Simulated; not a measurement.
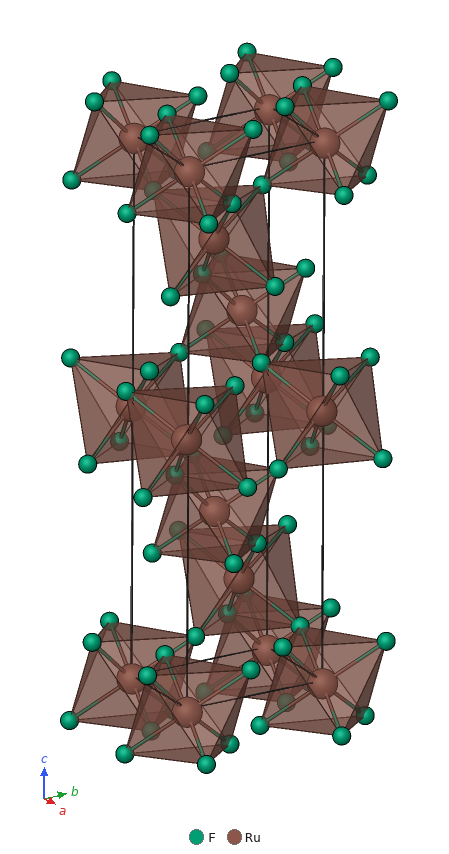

Polyhedral drawing of the structure, looking slightly off an axis. The parallelepiped is the drawn cell (a repeat of the simulation cell). Some atoms of the next cells are drawn as well.

Lattice: a = 4.982 Å, b = 4.969 Å, c = 13.687 Å, α = 89.56°, β = 89.15°, γ = 121.34°.

Connected in the drawing: F–Ru up to 2.44 Å (cut-off distances).

The composition is RuF3.

**To which atoms is each F bonded?**

Two Ru in a bent arrangement at about 1.9 to 2.0 Å.

**To which atoms is each Ru bonded?**

Six F in a distorted octahedral arrangement at about 1.9 to 2.0 Å.

**In how many dimensions do the bonds extend?**

The bonds build a three-dimensional framework.

**How do the coordination polyhedra connect to each other, and what are they?**

The polyhedra are RuF6 octahedra; they share corners.

Provenance: a known structure type with the cell strained and the atoms shaken on purpose; not relaxed. It went into a calculation with the program.

At this level of theory the cell isn't at rest (compressed, at 6 GPa and force components up to 1.9 eV/Å), so its distances can differ from those at equilibrium, the more so the softer the solid.

The run behind this (8 atoms in its input) took 1.8 min of wall time on 4 threads (processor not recorded). The program was a development build.
